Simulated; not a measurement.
# Two runs on SiC

System: SiC (2 atoms in the cell).
Method of run 1: DFT HSE06, scalar-relativistic, plane waves, PAW, no spin polarisation.

Text and figures count atoms from 1; the logs count them from 0 in places.

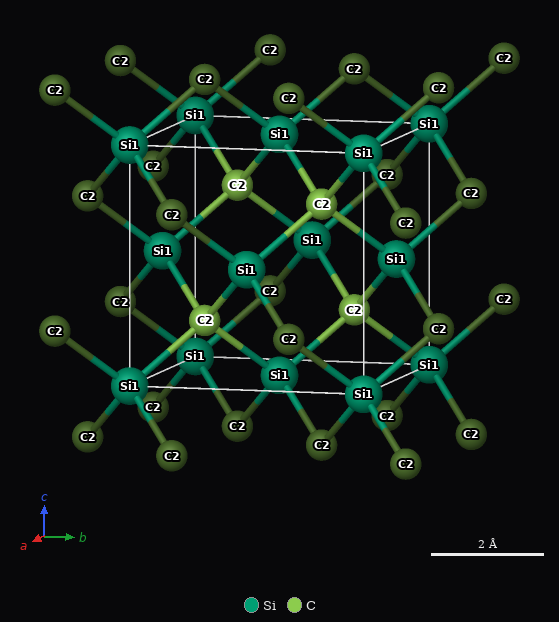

**Figure 1.** The input geometry (ball-and-stick view of the cell 4 times as large as that of the calculation, set on its symmetry axes, seen at an oblique angle; neighbours outside the cell are drawn fainter; atoms are numbered from 1 in the order of the input). An atom can appear more than once, as a periodic image.

Input, run 1:
```yaml
crystal:
  lattice:
    - [0.0, 2.1742206719, 2.1742206719]
    - [2.1742206719, 0.0, 2.1742206719]
    - [2.1742206719, 2.1742206719, 0.0]
  atoms:
    - { symbol: Si, position: [0.0, 0.0, 0.0] }
    - { symbol: C, position: [0.25, 0.25, 0.25] }
basis:
  ecutwfc: 420
kpoints:
  mp_grid: { grid: [6, 6, 6] }
hamiltonian:
  xc: hse06
scf:
  occupations: { method: gaussian, width: 0.05 }
output:
  forces: true
  stress: true
  eigenvalues: true
```

Command:
```bash
dft run input.yaml --threads 4 --pin off --max-ram 12288MiB --backend cpu --events-out ev --progress --plain --runs-dir out
```

Hardware: 4 threads of Arm Neoverse V1, 24 GiB of memory available, shared host.

Output, shortened to warnings, some set-up lines, iterations and results (run 1):
```
Warning: output.stress: scf.convergence.dr2_threshold = 1e-7 eV (the SCF's general default) is looser than the 2e-10 eV advised for a printed stress (1e-10 eV for each atom of the cell: 2). What an SCF threshold leaves in a stress goes as its square root, and in the free energy as the threshold itself, and one threshold admits the most on a small cell: of the crystals measured, under no hybrid …
Warning: output.stress: scf.exx.energy_threshold = 1e-6 eV is looser than the 2e-8 eV advised for a stress under a hybrid functional (1e-8 eV for each atom of the cell: 2). Every SCF of the exchange loop can meet its threshold on dr2 while the loop round them stops early: no threshold on dr2 bounds what that leaves in the stress. Set scf.exx.energy_threshold to 2e-8 eV or tighter. The threshold …
Basis set: ecut = 420 eV, 411 PW (Γ), exchange–correlation on 48×48×48 points (8 copies of the dense FFT grid, shifted against one another)
Symmetry: 24 space group operations
k-points: 16 of 216 (time reversal used)
Initial density: superposition of atomic densities (neutral atoms: chi_scale 0, normalization atom), corrected by the library's trained network
[...]
SCF iter   1: F=—  HF=-887.138717 eV  |F-HF|=—  |Δ(HF+E_count)|=         —  Δρ=1.44e-3  dr2=3.06e-4  ethr=1.77e-3  ⟨swp⟩=6.2  Hψ=608  notcnv=0
SCF iter   2: F=-887.138841 eV  HF=-887.138797 eV  |F-HF|=4.36e-5  |Δ(HF+E_count)|=   8.05e-5  Δρ=5.60e-4  dr2=2.05e-5  ethr=2.49e-7  ⟨swp⟩=2.0  Hψ=484  notcnv=0
SCF 1 stopped early in 2 iterations: F = -887.138841 eV  dr2 = 2.05e-5
SCF iter   1: F=—  HF=-887.783127 eV  |F-HF|=—  |Δ(HF+E_count)|=         —  Δρ=5.53e-3  dr2=3.96e-3  ethr=2.56e-6  ⟨swp⟩=6.3  Hψ=648  notcnv=0
SCF iter   2: F=—  HF=-887.781578 eV  |F-HF|=—  |Δ(HF+E_count)|=   1.55e-3  Δρ=2.58e-3  dr2=8.56e-4  ethr=2.56e-6  ⟨swp⟩=3.1  Hψ=257  notcnv=0
SCF iter   3: F=—  HF=-887.783410 eV  |F-HF|=—  |Δ(HF+E_count)|=   1.83e-3  Δρ=6.83e-4  dr2=1.00e-4  ethr=2.56e-6  ⟨swp⟩=3.1  Hψ=252  notcnv=0
SCF iter   4: F=—  HF=-887.783379 eV  |F-HF|=—  |Δ(HF+E_count)|=   3.04e-5  Δρ=1.83e-4  dr2=8.99e-6  ethr=1.15e-6  ⟨swp⟩=3.0  Hψ=232  notcnv=0
SCF iter   5: F=-887.783394 eV  HF=-887.783395 eV  |F-HF|=5.27e-7  |Δ(HF+E_count)|=   1.56e-5  Δρ=9.04e-5  dr2=1.29e-6  ethr=8.62e-8  ⟨swp⟩=3.1  Hψ=294  notcnv=0
SCF 2 stopped early in 5 iterations: F = -887.783394 eV  dr2 = 1.29e-6
SCF iter   1: F=—  HF=-887.783384 eV  |F-HF|=—  |Δ(HF+E_count)|=         —  Δρ=2.94e-5  dr2=1.38e-7  ethr=2.95e-7  ⟨swp⟩=4.6  Hψ=354  notcnv=0
SCF iter   2: F=-887.783384 eV  HF=-887.783384 eV  |F-HF|=1.68e-10  |Δ(HF+E_count)|=   2.96e-8  Δρ=7.64e-6  dr2=8.85e-9  ethr=1.69e-9  ⟨swp⟩=3.0  Hψ=224  notcnv=0
SCF 3 converged in 2 iterations: F = -887.783384 eV  dr2 = 8.85e-9
  Residual-converged pass: ⟨swp⟩=3.2  Hψ=261  notcnv=0  max |occ|·‖R‖ = 2.3e-6 eV (tolerance 2.4e-6 eV)  dr2=8.75e-9  dr2_onsite=2.51e-10  max |Δocc| = 6.1e-225
hybrid outer 2: dexx = +2.879e-8 eV, tail = 1.87e-8 eV, Δε = 1.24e-3 eV (about 1.16e-4 eV left of the loop's levels)
hybrid SCF converged: 2 outer / 7 inner (+2 warm-up), last move |dexx| = 2.88e-8 eV, tail = 1.87e-8 eV
Stability not checked: this state was not tested for a lower state beside it, because the functional holds exact exchange (a hybrid, or Hartree-Fock), whose exchange loop this test does not read (fock_operator; see scf.lower_state_search)
Free energy (F): -887.783384 eV
Frozen-core exchange: fock
Harris-Foulkes:  -887.783384 eV  (|F-HF|=1.68e-10)
Internal energy: -887.783384 eV  (E = F + TS)
E sigma→0 (E₀):  -887.783384 eV
Fermi energy:    10.068518 eV
--- Per-component energies (eV) ---
  E_band       = 19.671348
  E_kinetic    = 136.110166
  E_local      = -102.956297  (includes V_loc(G=0)·N_el)
  E_nonlocal   = 50.644875
  E_hartree    = 32.105617
  E_xc         = -85.813208
  E_vxc        = -88.469489  (∫ρ·V_xc dr)
  E_exx        = -15.234938  (= α·E_x^exact, valence–valence)
  E_paw        = -617.153490  (= ΣΔE_a)
  E_vpaw       = -9.398644  (= ΣTr[D̂ρ^β])
  E_aug_tail   = 0.000014  (compensation charges beyond the density's cutoff)
  E_ewald      = -285.409786
  E_core_change = -0.076335  (= ΣΔE_core)
  E_smearing   = -0.000000  (= −TS)
  E_closure    = -0.000002  (closes the sum)
  Σ components = -887.783384   (vs F -887.783384, Δ=0.00e0)
--- Forces (eV/Å), atoms counted from 1 ---
  atom   1  Si     0.00000000    -0.00000000     0.00000000
  atom   2  C     -0.00000000    -0.00000000    -0.00000000
  max |Σ_I F_I| component: 1.85e-16 eV/Å
--- Stress (GPa, compression-positive) ---
        0.134303       0.000000      -0.000000
       -0.000000       0.134303       0.000000
       -0.000000       0.000000       0.134303
  P = ⅓ Tr σ = 0.1343 GPa (1.343 kbar)
```

For run 2 the input was changed thus:
```diff
-    - [0.0, 2.1742206719, 2.1742206719]
-    - [2.1742206719, 0.0, 2.1742206719]
-    - [2.1742206719, 2.1742206719, 0.0]
+    - [0.0, 2.2017810714, 2.2017810714]
+    - [2.2017810714, 0.0, 2.2017810714]
+    - [2.2017810714, 2.2017810714, 0.0]
```

What does this change do to the results?

With the same functional and potentials, run 2 lies 10.2 meV per atom higher. The pressure goes from 0.13 to −8.07 GPa. The volume per atom goes from 10.28 to 10.67 Å³. The cell is scaled evenly with the atoms at fixed fractional positions, so −ΔP/Δ ln V estimates the bulk modulus midway between the two volumes: about 220 GPa. The number of SCF iterations is the same.

Output, shortened to warnings, some set-up lines, iterations and results (run 2):
```
Warning: output.stress: scf.convergence.dr2_threshold = 1e-7 eV (the SCF's general default) is looser than the 2e-10 eV advised for a printed stress (1e-10 eV for each atom of the cell: 2). What an SCF threshold leaves in a stress goes as its square root, and in the free energy as the threshold itself, and one threshold admits the most on a small cell: of the crystals measured, under no hybrid …
Warning: output.stress: scf.exx.energy_threshold = 1e-6 eV is looser than the 2e-8 eV advised for a stress under a hybrid functional (1e-8 eV for each atom of the cell: 2). Every SCF of the exchange loop can meet its threshold on dr2 while the loop round them stops early: no threshold on dr2 bounds what that leaves in the stress. Set scf.exx.energy_threshold to 2e-8 eV or tighter. The threshold …
Basis set: ecut = 420 eV, 411 PW (Γ), exchange–correlation on 48×48×48 points (8 copies of the dense FFT grid, shifted against one another)
Symmetry: 24 space group operations
k-points: 16 of 216 (time reversal used)
Initial density: superposition of atomic densities (neutral atoms: chi_scale 0, normalization atom), corrected by the library's trained network
[...]
SCF iter   1: F=—  HF=-887.142910 eV  |F-HF|=—  |Δ(HF+E_count)|=         —  Δρ=1.74e-3  dr2=5.82e-4  ethr=1.77e-3  ⟨swp⟩=6.4  Hψ=611  notcnv=0
SCF iter   2: F=-887.142956 eV  HF=-887.142920 eV  |F-HF|=3.54e-5  |Δ(HF+E_count)|=   1.01e-5  Δρ=6.14e-4  dr2=3.57e-5  ethr=4.27e-7  ⟨swp⟩=2.1  Hψ=473  notcnv=0
SCF 1 stopped early in 2 iterations: F = -887.142956 eV  dr2 = 3.57e-5
SCF iter   1: F=—  HF=-887.762723 eV  |F-HF|=—  |Δ(HF+E_count)|=         —  Δρ=5.54e-3  dr2=4.16e-3  ethr=4.46e-6  ⟨swp⟩=6.2  Hψ=627  notcnv=0
SCF iter   2: F=—  HF=-887.761082 eV  |F-HF|=—  |Δ(HF+E_count)|=   1.64e-3  Δρ=2.57e-3  dr2=9.11e-4  ethr=4.46e-6  ⟨swp⟩=3.0  Hψ=256  notcnv=0
SCF iter   3: F=—  HF=-887.763055 eV  |F-HF|=—  |Δ(HF+E_count)|=   1.97e-3  Δρ=7.08e-4  dr2=1.20e-4  ethr=4.46e-6  ⟨swp⟩=3.1  Hψ=240  notcnv=0
SCF iter   4: F=—  HF=-887.763020 eV  |F-HF|=—  |Δ(HF+E_count)|=   3.50e-5  Δρ=2.21e-4  dr2=1.31e-5  ethr=1.37e-6  ⟨swp⟩=3.0  Hψ=235  notcnv=0
SCF iter   5: F=-887.763035 eV  HF=-887.763035 eV  |F-HF|=5.30e-7  |Δ(HF+E_count)|=   1.54e-5  Δρ=9.36e-5  dr2=1.46e-6  ethr=1.36e-7  ⟨swp⟩=2.9  Hψ=265  notcnv=0
SCF 2 stopped early in 5 iterations: F = -887.763035 eV  dr2 = 1.46e-6
SCF iter   1: F=—  HF=-887.763025 eV  |F-HF|=—  |Δ(HF+E_count)|=         —  Δρ=3.40e-5  dr2=2.19e-7  ethr=3.20e-7  ⟨swp⟩=4.8  Hψ=371  notcnv=0
SCF iter   2: F=-887.763025 eV  HF=-887.763025 eV  |F-HF|=8.15e-10  |Δ(HF+E_count)|=   5.47e-8  Δρ=8.57e-6  dr2=1.19e-8  ethr=2.67e-9  ⟨swp⟩=2.7  Hψ=206  notcnv=0
SCF 3 converged in 2 iterations: F = -887.763025 eV  dr2 = 1.19e-8
  Residual-converged pass: ⟨swp⟩=3.8  Hψ=277  notcnv=0  max |occ|·‖R‖ = 2.4e-6 eV (tolerance 2.4e-6 eV)  dr2=1.15e-8  dr2_onsite=3.48e-10  max |Δocc| = 4.6e-228
hybrid outer 2: dexx = +2.972e-8 eV, tail = 2.50e-8 eV, Δε = 1.22e-3 eV (about 1.28e-4 eV left of the loop's levels)
hybrid SCF converged: 2 outer / 7 inner (+2 warm-up), last move |dexx| = 2.97e-8 eV, tail = 2.50e-8 eV
Stability not checked: this state was not tested for a lower state beside it, because the functional holds exact exchange (a hybrid, or Hartree-Fock), whose exchange loop this test does not read (fock_operator; see scf.lower_state_search)
Free energy (F): -887.763025 eV
Frozen-core exchange: fock
Harris-Foulkes:  -887.763025 eV  (|F-HF|=8.15e-10)
Internal energy: -887.763025 eV  (E = F + TS)
E sigma→0 (E₀):  -887.763025 eV
Fermi energy:    9.620214 eV
--- Per-component energies (eV) ---
  E_band       = 16.811112
  E_kinetic    = 134.042770
  E_local      = -105.182157  (includes V_loc(G=0)·N_el)
  E_nonlocal   = 50.144646
  E_hartree    = 32.461031
  E_xc         = -85.280732
  E_vxc        = -87.787103  (∫ρ·V_xc dr)
  E_exx        = -15.053746  (= α·E_x^exact, valence–valence)
  E_paw        = -616.981290  (= ΣΔE_a)
  E_vpaw       = -9.220871  (= ΣTr[D̂ρ^β])
  E_aug_tail   = 0.000012  (compensation charges beyond the density's cutoff)
  E_ewald      = -281.837220
  E_core_change = -0.076335  (= ΣΔE_core)
  E_smearing   = -0.000000  (= −TS)
  E_closure    = -0.000004  (closes the sum)
  Σ components = -887.763025   (vs F -887.763025, Δ=1.14e-13)
--- Forces (eV/Å), atoms counted from 1 ---
  atom   1  Si     0.00000000    -0.00000000    -0.00000000
  atom   2  C     -0.00000000     0.00000000     0.00000000
  max |Σ_I F_I| component: 1.11e-16 eV/Å
--- Stress (GPa, compression-positive) ---
       -8.074102       0.000000      -0.000000
       -0.000000      -8.074102       0.000000
        0.000000       0.000000      -8.074102
  P = ⅓ Tr σ = -8.0741 GPa (-80.741 kbar)
```

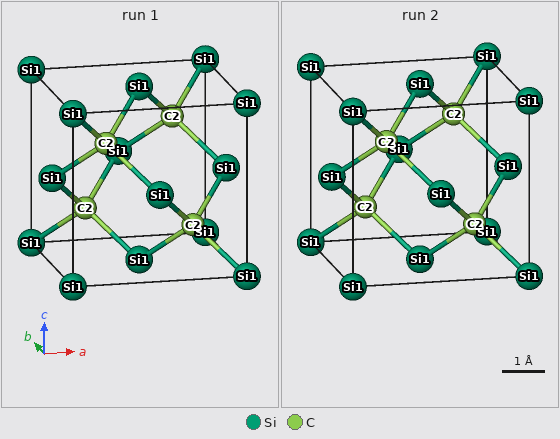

**Figure 2.** The two input geometries at one scale (ball-and-stick view of the cell 4 times as large as that of the calculation, set on its symmetry axes, seen slightly off an axis). The atoms keep their places relative to the cell (all moves are under 0.005 Å). The volume changes by +3.9 %, with a = b = c 4.348 → 4.404 Å (+1.3 %). Among the contacts that change: Si1–C2 1.883 → 1.907 Å.

The two runs side by side:

| quantity | run 1 | run 2 |
| --- | --- | --- |
| outcome | converged | converged |
| free energy per atom (eV) | −443.8917 | −443.8815 |
| gap on the mesh (eV) | 2.22 | 2.25 |
| pressure (GPa) | 0.13 | −8.07 |
| volume per atom (Å³) | 10.28 | 10.67 |
| largest force (eV/Å) | 0.000 | 0.000 |
| SCF iterations | 9 | 9 |
| irreducible k-points | 16 | 16 |
| plane waves at Γ | 411 | 411 |
| wall time (shared host) | 3.2 s | 3.7 s |

For both runs: Warnings: the exchange loop's threshold is looser than advised for the stress; the SCF threshold is looser than advised for the printed stress. For run 2: The cell is under a tension of 8.1 GPa at this level, so it is not at its volume of zero pressure.
